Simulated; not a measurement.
## Ir(100) / 1 layer Cr(100) / Ir(100): resistance against film thickness

Wanted: interface resistance and thickness dependence for Ir(100) / 1 layer Cr(100) / Ir(100).

Method: plane-wave DFT, PBEsol, PAW files; ballistic transport by layer matching (Landauer), zero bias.

**1. Set-up**

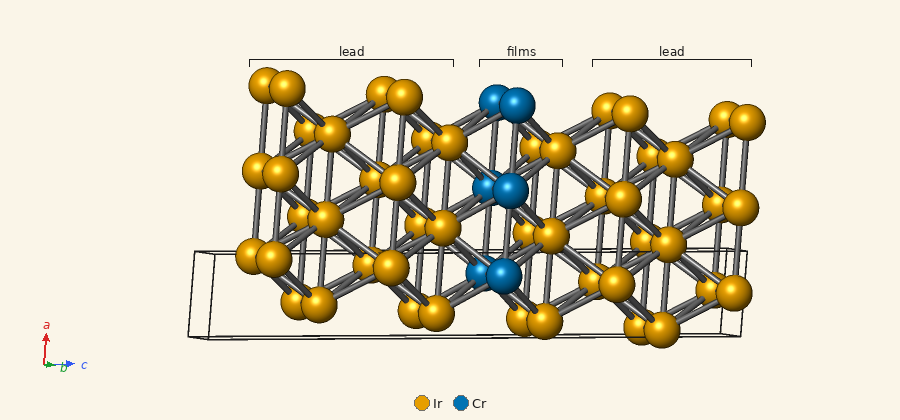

The starting structure, seen from the side, with the c axis across the page (iridium orange, chromium blue). 3×2×1 cells are drawn.

The cell holds 9 atoms: 8 Ir and 1 Cr. Cell: a = 2.715 Å, b = 2.715 Å, c = 17.093 Å, α = 85.4°, β = 85.4°, γ = 90.0°. It derives from Ir and Cr. Regions: lead, 8 atoms (8 Ir); films, 1 atom (1 Cr). The structure is stacked along c, and the current runs across the ab planes.

**2. With 1 layer**

The film is laid into the lead at the lead's in-plane lattice, and the cell closes on the lead's own image. The mesh across the current, 26×26, is finer than the density's, because channels open and close sharply across the zone. Energies from -1 to 1 eV in steps of 0.036 eV cover the slope of the Fermi function at 300 K, so the program can form a conductance.

Input file input.yaml:

```yaml
crystal:
  lattice:
    - [2.7148657757, 0.0, 0.0]
    - [0.0, 2.7148657757, 0.0]
    - [1.3574328878, 1.3574328878, 16.9846985947]
  atoms:
    - { symbol: Ir, position: [0.9717436846, 0.9717436846, 0.0565126307] }
    - { symbol: Ir, position: [0.4152310539, 0.4152310539, 0.1695378922] }
    - { symbol: Ir, position: [0.8587184231, 0.8587184231, 0.2825631537] }
    - { symbol: Ir, position: [0.3022057924, 0.3022057924, 0.3955884152] }
    - { symbol: Cr, position: [0.75, 0.75, 0.5] }
    - { symbol: Ir, position: [0.1977942076, 0.1977942076, 0.6044115848] }
    - { symbol: Ir, position: [0.6412815769, 0.6412815769, 0.7174368463] }
    - { symbol: Ir, position: [0.0847689461, 0.0847689461, 0.8304621078] }
    - { symbol: Ir, position: [0.5282563154, 0.5282563154, 0.9434873693] }
kpoints:
  mp_grid: { grid: [14, 14, 3] }
hamiltonian:
  xc: pbesol
scf:
  occupations: { method: fermi_dirac, width: 0.1 }
output:
  transmission: { leads: [[0, 1]], kmesh: [26, 26], e_range: [-1.0, 1.0], de: 0.036 }
  write_potential: true
  write_density: true
  volumetric_format: npy
  elf: true
```

Launch:

```
$ dft run input.yaml --threads 4 --pin off --max-ram 8192MiB --backend cpu --events-out ev --progress --plain --runs-dir out
```

Numbers of over 12 decimals in the logs are rounded to 6 here.

The program printed:

```text
Warning: crystal.symmetry: narrowed to the stabiliser of the k-point mesh — unitary ops 16 → 4; excluded 12 operations that carry a point of the 14×14×3 mesh (shift [0, 0, 0]) off the mesh (the run samples exactly the mesh kpoints.mp_grid names, as under crystal.symmetry.detect: false, and its converged state has the mesh's symmetry, not the crystal's; ε∞, the Born charges and the force constants of a linear response (`dielectric:` by the response, `phonons.method: dfpt`) are averaged over those of the crystal's operations that the state keeps within a tolerance, where `mesh_tensors`, `unaveraged_element` or `gamma_mean_max_change_ev_ang2` stands beside them; [rest of the remark cut]
Engine: dft, aarch64-unknown-linux-gnu
Pseudopotentials: kind: paw
Pseudopotential: Ir, paw, valence charge 17, recommended cutoff 420 eV (normal), Ir.paw
Pseudopotential: Cr, paw, valence charge 14, recommended cutoff 420 eV (normal), Cr.paw
Functional definition: PBEsol
  exchange = pbesol_x
  correlation = pbesol_c
Crystal: 9 atoms, lattice volume = 125.186 Å³
Basis set: ecut = 420 eV, 2501 PW (Γ)
Bands: 90, of which v1, the nominal top of the filled ones, is band 75 counted from 1 (74 counted from 0)
Symmetry: 4 space group operations
k-points: 162 of 588
Non-local potential: Ir, projectors of the file, l = 0: 3, l = 1: 2, l = 2: 2, l = 3: 1
Non-local potential: Cr, projectors of the file, l = 0: 3, l = 1: 2, l = 2: 3, l = 3: 1
PAW form: soft (Blöchl's): semilocal exchange-correlation on the pseudo side does not see the compensation charge
PAW frozen core: Ir, regenerated for the run's functional, and the local potential with it (the file was generated under x = pbe(κ = 0.804, μ = 0.219515), c = pbe(β = 0.066725))
PAW frozen core: Cr, regenerated for the run's functional, and the local potential with it (the file was generated under x = pbe(κ = 0.804, μ = 0.219515), c = pbe(β = 0.066725))
PAW one-centre angular grid: Ir, 590 points (default); XC on 64 Gauss nodes
PAW one-centre angular grid: Cr, 590 points (default); XC on 64 Gauss nodes
Initial density: superposition of atomic densities (neutral atoms: chi_scale 0, normalization atom), corrected by the library's trained network
Initial wavefunctions: pseudopotential atomic-orbital guess
Functional: x = pbesol(κ = 0.804, μ = 0.123457), c = pbesol(β = 0.046)
SCF iter   1: F=—  HF=-97741.982297 eV  |F-HF|=—  |Δ(HF+E_count)|=         —  Δρ=1.09e-2  dr2=1.24e0  ethr=1.77e-3  ⟨swp⟩=4.9  Hψ=44578  notcnv=0  defer=69
preconditioner: auto → Kerker (q_TF=auto, 2.812 Å⁻¹)  [metal: Δε(μ)=0.003 eV  Ē_g=6.238 eV  σ=0.100 eV  W_gap=0.01  n_scr=46 (ndim 8)  ℏωp=29.3 eV  f_vac=0.000  D(μ)=8.90/eV (n_scr^D=102)]
SCF iter   2: F=—  HF=-97741.969140 eV  |F-HF|=—  |Δ(HF+E_count)|=   1.32e-2  Δρ=5.83e-3  dr2=4.80e-1  ethr=8.27e-4  ⟨swp⟩=1.0  Hψ=16854  notcnv=0  defer=81
SCF iter   3: F=—  HF=-97741.962105 eV  |F-HF|=—  |Δ(HF+E_count)|=   7.04e-3  Δρ=8.76e-4  dr2=1.52e-2  ethr=3.20e-4  ⟨swp⟩=1.1  Hψ=14444  notcnv=0  defer=81
SCF iter   4: F=—  HF=-97741.961685 eV  |F-HF|=—  |Δ(HF+E_count)|=   4.20e-4  Δρ=3.57e-4  dr2=2.63e-3  ethr=1.01e-5  ⟨swp⟩=1.0  Hψ=14431  notcnv=0  defer=81
SCF iter   5: F=—  HF=-97741.961584 eV  |F-HF|=—  |Δ(HF+E_count)|=   1.00e-4  Δρ=1.12e-4  dr2=1.22e-4  ethr=1.75e-6  ⟨swp⟩=1.0  Hψ=14431  notcnv=0  defer=81
SCF iter   6: F=—  HF=-97741.961592 eV  |F-HF|=—  |Δ(HF+E_count)|=   8.12e-6  Δρ=2.17e-5  dr2=3.38e-6  ethr=8.12e-8  ⟨swp⟩=1.5  Hψ=14660  notcnv=0  defer=81
SCF iter   7: F=—  HF=-97741.961587 eV  |F-HF|=—  |Δ(HF+E_count)|=   5.63e-6  Δρ=1.07e-5  dr2=5.95e-7  ethr=2.25e-9  ⟨swp⟩=1.8  Hψ=14994  notcnv=0  defer=81
SCF iter   8: F=-97741.961586 eV  HF=-97741.961587 eV  |F-HF|=7.94e-8  |Δ(HF+E_count)|=   1.61e-8  Δρ=2.56e-6  dr2=8.00e-8  ethr=6.67e-11  ⟨swp⟩=3.2  Hψ=31836  notcnv=0
SCF 1 converged in 8 iterations: F = -97741.961586 eV  dr2 = 8.00e-8
  greatest PAW one-centre occupation: 1.000 electrons in one spin orbital (limit 2), on the Cr atom at site 4 (counted from 0), in its partial waves of l = 0
transmission: 569 of 5673 steps passed
transmission: 1135 of 5673 steps passed
[...]
transmission: 5673 of 5673 steps passed
SCF converged after 8 iterations
Free energy (F): -97741.961586 eV
Harris-Foulkes:  -97741.961587 eV  (|F-HF|=7.94e-8)
Internal energy: -97741.666456 eV  (E = F + TS)
E sigma→0 (E₀):  -97741.814021 eV
Entropy (-TS):   -0.295131 eV (-32.792 meV/atom)
Fermi energy:    24.881525 eV
--- Per-component energies (eV) ---
  E_band       = -843.389389
  E_kinetic    = 5327.042315
  E_local      = -9748.762377  (includes V_loc(G=0)·N_el)
  E_nonlocal   = 685.952600
  E_hartree    = 3790.824449
  E_xc         = -2271.323510
  E_vxc        = -2576.105666  (∫ρ·V_xc dr)
  E_paw        = -73875.851308  (= ΣΔE_a)
  E_vpaw       = -2113.165130  (= ΣTr[D̂ρ^β])
  E_aug_tail   = 0.000769  (compensation charges beyond the density's cutoff)
  E_ewald      = -21651.831671
  E_core_change = 2.282278  (= ΣΔE_core)
  E_smearing   = -0.295131  (= −TS)
  E_closure    = -0.000000  (closes the sum)
  Σ components = -97741.961586   (vs F -97741.961586, Δ=0.00e0)
--- Band table (eV; the first three rows and the last of 162) ---
  k-point 0: bands = [... 71 lower, 23.9905, 24.1826, 24.5011, 24.5011, 24.5845, 24.7754, 24.8597, 24.8597, ... 11 higher]
  k-point 1: bands = [... 71 lower, 24.0922, 24.1279, 24.1279, 24.2441, 24.4786, 24.8962, 25.0194, 25.1858, ... 11 higher]
  k-point 2: bands = [... 71 lower, 23.9492, 24.0840, 24.2440, 24.4195, 24.5948, 24.7136, 24.8695, 24.9094, ... 11 higher]
  k-point 161: bands = [... 71 lower, 26.2452, 26.3978, 26.3978, 26.4230, 26.4230, 26.4871, 26.4871, 26.5735, ... 11 higher]
--- Transmission ---
  basis      : 69 plane waves across, 31 finite elements along
  points     : 183, standing for a mesh of 26 x 26
  filling    : by the input's occupations and mesh, since the crystals that have channels conduct as metals do. If one of these is a semiconductor, that mesh has misplaced its level
  energies   : 56 from -1.000000 to 0.980000 eV about the Fermi level, 0.036000 eV apart; the leads are filled to 0.000000 eV, and channels, transmission and decay are at 0.008000 eV
  crystal 0  : Ir1, at the sites [0, 1], period 1.9197 Å, over 15.36 Å; its Hamiltonian steps by up to 8.5 meV
    offset         : up to 0.0000 Å between an atom of the period and one for which it stands
    filled         : 24.8 meV under the level at which it is neutral
    channels       : 1.887574e0 a spin
    conductance    : 1.9952e15 S/m² at 300 K; may be off by some 0.0 % by where its bands' edges are placed, 5.7 % from the k-mesh, 1.1 % from the distance to neutral
    slowest decay  : 0.0205 /Å at (0.4615, 0.2692)
  junction   : crystal 0 to crystal 0, 0.70 to 15.76 Å
    transmission   : 1.070299e0 a spin
    conductance    : 1.1137e15 S/m² at 300 K (1.1822e15 on every other point, 1.1132e15 on every other energy)
    error estimate : 0.0 % from the energy spacing and 0.1 % from band edges of the leads and from resonances (wavevectors taken as independent; lower de), 6.2 % from the k-mesh, 2.8 % from the steps of its leads' Hamiltonians or their offsets (lay more layers), 0.7 % from the distance to neutral
    resistance     : 3.9687e-4 Ω µm² beyond half of each lead's own
```

Elapsed: 3.4 min, on 4 threads of Arm Neoverse V2, shared host; peak memory 1.4 GiB.

This run has no spin polarisation, although Cr can carry a moment.

This step gave:

- free energy: -97741.9616 eV
- energy at zero smearing: -97741.8140 eV
- Fermi energy: 24.88 eV
- cell area: 7.370 Å²
- step of the lead's potential: 8.5 meV
- ballistic conductance of the lead: 2.00e15 S/m²
- estimated errors of the lead's conductance: 0, 5.7, 1.1 % (band edges, k-mesh, distance from neutral)
- lead conductance per cell: 1.898 G₀
- conductance of the junction: 1.11e15 S/m²
- junction conductance per cell: 1.059 G₀
- estimated errors of the junction's conductance: 0, 0.1, 6.2, 2.8, 0.7 % (energy step, band edges, k-mesh, leads' steps, distance from neutral)
- area resistance that the stack adds (contact term taken off, spin by spin): 0.3969 fΩ m²

Per spin. Transmission, zone mean against energy, zero at the Fermi level:

| energy (eV) | transmission, zone mean |
| --- | --- |
| -1.000 | 0.973 |
| -0.892 | 0.987 |
| -0.784 | 1.03 |
| -0.748 | 1.04 |
| -0.640 | 0.997 |
| -0.532 | 1.00 |
| -0.424 | 1.03 |
| -0.316 | 1.03 |
| -0.244 | 1.05 |
| -0.172 | 1.04 |
| -0.064 | 1.03 |
| 0.008 | 1.07 |
| 0.044 | 1.07 |
| 0.152 | 1.09 |
| 0.296 | 1.09 |
| 0.404 | 1.16 |
| 0.512 | 1.20 |
| 0.548 | 1.20 |
| 0.620 | 1.18 |
| 0.764 | 1.23 |
| 0.872 | 1.17 |
| 0.980 | 1.01 |

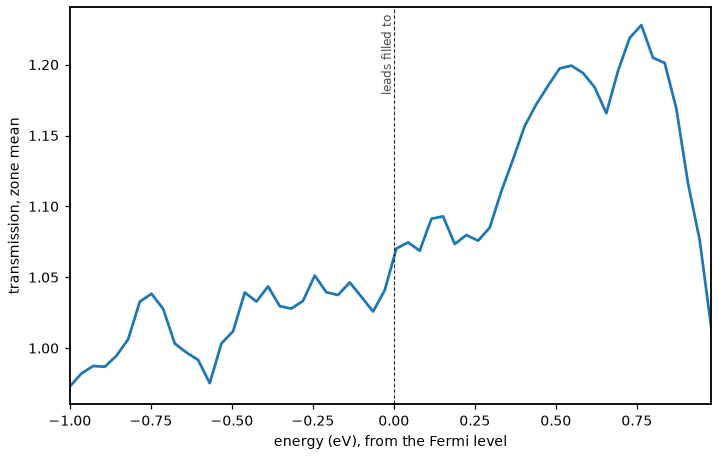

Transmission, zone mean against energy.

Per spin. The open channels, zone mean, lead by energy, zero at the Fermi level:

```
energy (eV)  open channels, zone mean, lead
     -1.000                            1.85
     -0.892                            1.84
     -0.784                            1.76
     -0.712                            1.75
     -0.604                            1.72
     -0.496                            1.84
     -0.388                            1.91
     -0.316                            1.89
     -0.208                            1.88
     -0.100                            1.83
      0.008                            1.89
      0.116                            2.02
      0.188                            2.08
      0.296                            2.08
      0.404                            2.25
      0.512                            2.24
      0.584                            2.27
      0.692                            2.34
      0.800                            2.32
      0.908                            2.20
```

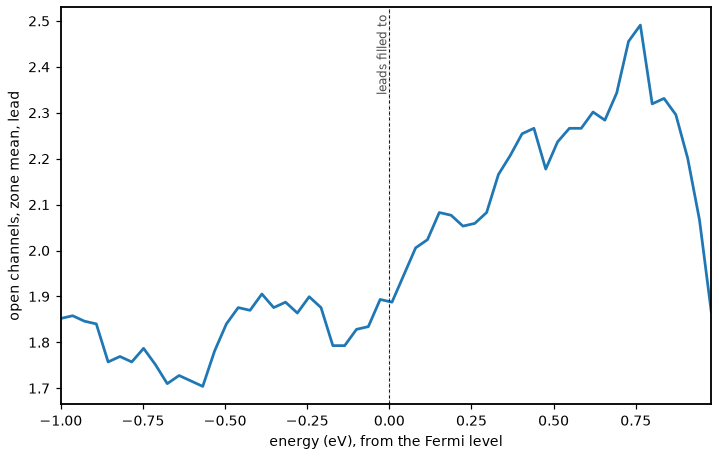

Open channels, zone mean, lead, plotted against energy.

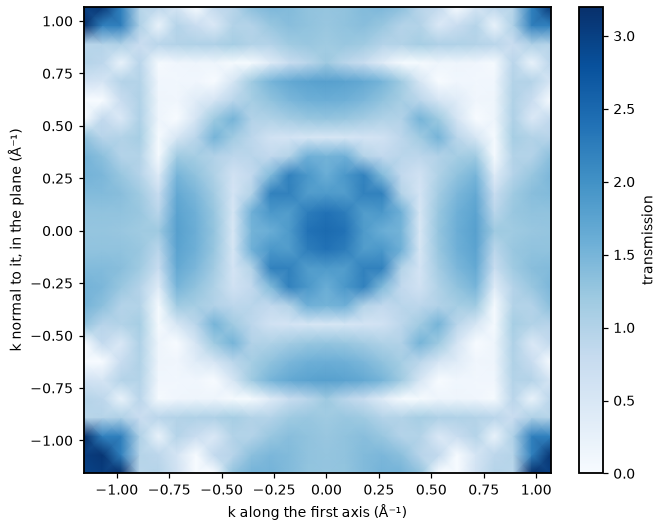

Transmission over k1 and k2. At 0.0080 eV from the Fermi level.

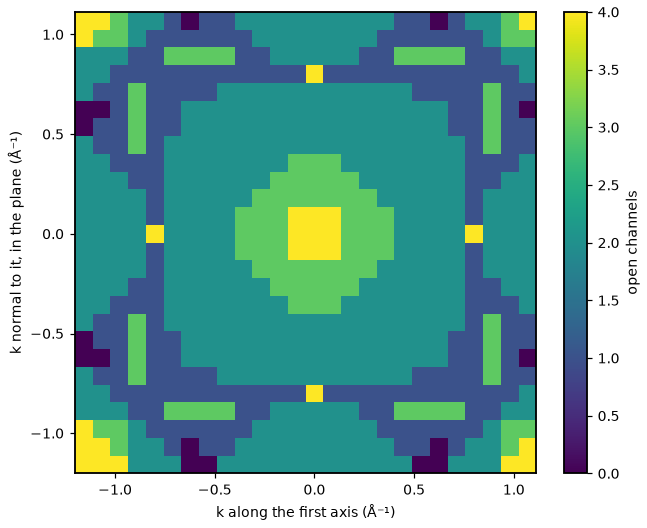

Open channels over k1 and k2. At 0.0080 eV from the Fermi level.

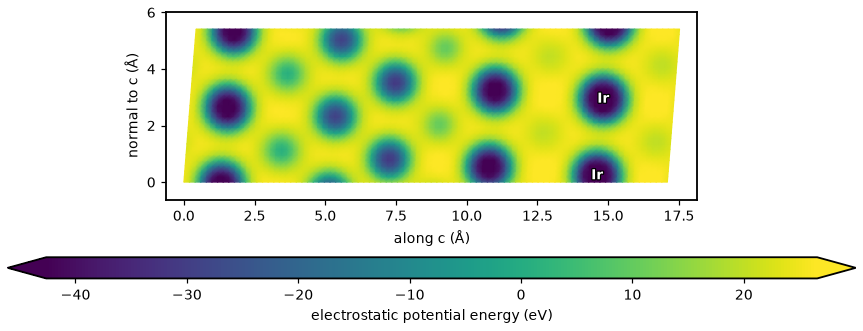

Electrostatic potential energy in the ca plane at fractional y = 0.085, with atoms of Ir within 0.2 Å of it. With pseudopotentials it is smooth inside the atoms' cores, unlike the true potential.

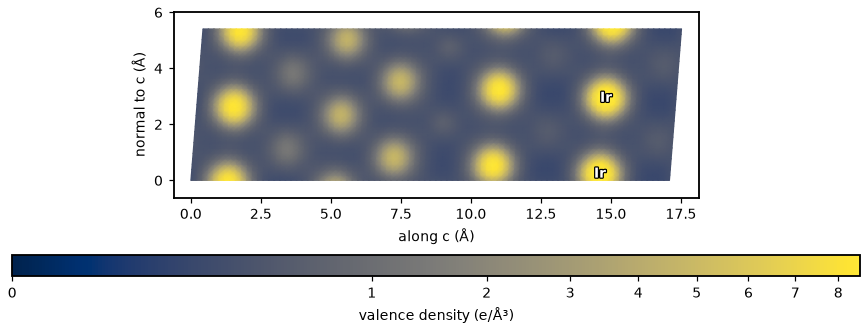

Valence density in the ca plane at fractional y = 0.085, with atoms of Ir within 0.2 Å of it. It is the smooth field of the valence electrons, not physical close to the nuclei. The colour scale is stretched toward low values.

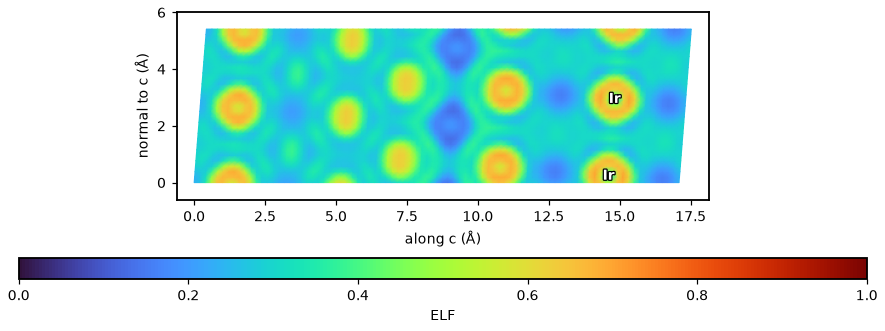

ELF in the ca plane at fractional y = 0.085, with atoms of Ir within 0.2 Å of it. It is the smooth field of the valence electrons, not physical close to the nuclei.

The lead's potential steps by 8.5 meV from period to period, small in itself. The program estimates the junction's conductance to 6.2 % from the k-mesh, 0.7 % from the leads' distance from neutral and 2.8 % from their steps.

By hand: 1/G − 1/G_lead = 1/1.114 − 1/1.995 = 0.397 fΩ m² with G in 10¹⁵ S/m².

**3. With 3 layers, k-mesh 14×14×2, film layers 3**

The stack now holds 3 film layers; the k-mesh follows the cell, and the energies span -0.27 to 0.27 eV.

System of this step: Ir(100) / 3 layers Cr(100) / Ir(100). The cell holds 11 atoms: 8 Ir and 3 Cr. Its edges and angles: a = 2.715 Å, b = 2.715 Å, c = 20.330 Å, α = 86.2°, β = 86.2°, γ = 90.0°. It derives from Ir and Cr. Regions: lead, 8 atoms (8 Ir); films, 3 atoms (3 Cr). The structure is stacked along c, and the current runs across the ab planes.

Input file input.yaml:

```yaml
crystal:
  lattice:
    - [2.7148657757, 0.0, 0.0]
    - [0.0, 2.7148657757, 0.0]
    - [1.3574328878, 1.3574328878, 20.2388957842]
  atoms:
    - { symbol: Ir, position: [0.9762869968, 0.9762869968, 0.0474260064] }
    - { symbol: Ir, position: [0.4288609905, 0.4288609905, 0.1422780191] }
    - { symbol: Ir, position: [0.8814349841, 0.8814349841, 0.2371300318] }
    - { symbol: Ir, position: [0.3340089778, 0.3340089778, 0.3319820445] }
    - { symbol: Cr, position: [0.7901973164, 0.7901973164, 0.4196053672] }
    - { symbol: Cr, position: [0.25, 0.25, 0.5] }
    - { symbol: Cr, position: [0.7098026836, 0.7098026836, 0.5803946328] }
    - { symbol: Ir, position: [0.1659910222, 0.1659910222, 0.6680179555] }
    - { symbol: Ir, position: [0.6185650159, 0.6185650159, 0.7628699682] }
    - { symbol: Ir, position: [0.0711390095, 0.0711390095, 0.8577219809] }
    - { symbol: Ir, position: [0.5237130032, 0.5237130032, 0.9525739936] }
kpoints:
  mp_grid: { grid: [14, 14, 2] }
hamiltonian:
  xc: pbesol
scf:
  occupations: { method: fermi_dirac, width: 0.1 }
output:
  transmission:
    leads: [[0, 1]]
    kmesh: [26, 26]
    e_range: [-0.27, 0.27]
    de: 0.036
  write_potential: true
  write_density: true
  volumetric_format: npy
```

The program printed:

```text
[...]
Crystal: 11 atoms, lattice volume = 149.171 Å³
Basis set: ecut = 420 eV, 2967 PW (Γ)
Bands: 107, of which v1, the nominal top of the filled ones, is band 89 counted from 1 (88 counted from 0)
Symmetry: 4 space group operations
k-points: 114 of 392
[...]
--- Transmission ---
  basis      : 69 plane waves across, 34 finite elements along
  points     : 183, standing for a mesh of 26 x 26
[...]
filled         : 26.1 meV under the level at which it is neutral
    channels       : 1.923077e0 a spin
[...]
slowest decay  : 0.0193 /Å at (0.4615, 0.2692)
  junction   : crystal 0 to crystal 0, 0.70 to 19.02 Å
    transmission   : 6.521994e-1 a spin
[...]
resistance     : 9.4875e-4 Ω µm² beyond half of each lead's own
[key lines of the parts left out:]
SCF converged after 9 iterations
Free energy (F): -104439.574848 eV
Fermi energy:    23.838693 eV
```

Run time: 1.8 min. Hardware: 4 threads; peak memory 1.5 GiB.

Numbers from this step:

```
free energy                                                                : -104439.5748 eV
energy at zero smearing                                                    : -104439.3584 eV
Fermi energy                                                               : 23.84 eV
step of the lead's potential                                               : 8.6 meV
ballistic conductance of the lead                                          : 1.99e15 S/m²
estimated errors of the lead's conductance                                 : 0, 5.7, 1.2 % (band edges, k-mesh, distance from neutral)
lead conductance per cell                                                  : 1.897 G₀
conductance of the junction                                                : 6.90e14 S/m²
junction conductance per cell                                              : 0.6560 G₀
estimated errors of the junction's conductance                             : 0.4, 0.1, 5.7, 6.4, 0.8 % (energy step, band edges, k-mesh, leads' steps, distance from neutral)
area resistance that the stack adds (contact term taken off, spin by spin) : 0.9488 fΩ m²
```

Per spin. The transmission, zone mean by energy, zero at the Fermi level:

```csv
energy (eV),"transmission, zone mean"
-0.270,0.682
-0.234,0.688
-0.198,0.662
-0.162,0.658
-0.126,0.678
-0.090,0.682
-0.054,0.645
-0.018,0.651
0.018,0.652
0.054,0.657
0.090,0.688
0.126,0.710
0.162,0.736
0.198,0.745
0.234,0.756
0.270,0.771
```

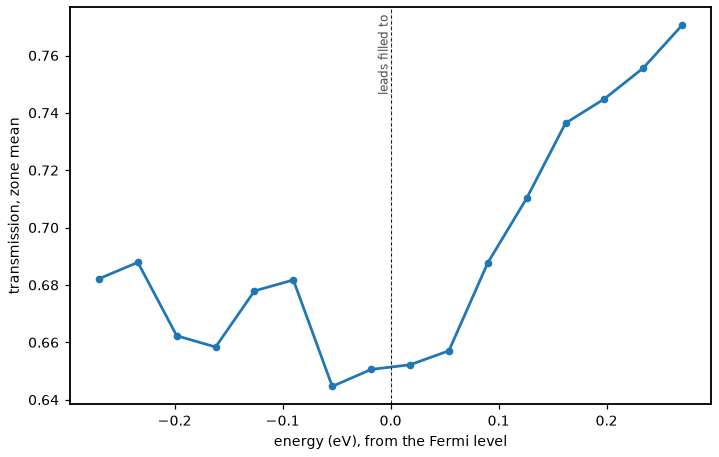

Transmission, zone mean, plotted against energy.

The conductance of the junction is 6.9e14 S/m², 38 % under the 1.1e15 S/m² of the last finished run.

(Continued in part 2 of 3.)

[Logs are printed without paths, hosts, clocks, repeated set-up lines and the standing remarks that a program may print on its own settings, such as how far it seeks lower states.]

[Hosts, paths, dates, database ids (printed as entryN), source tags and the programs' standing remarks are cut or masked in the printed files.]
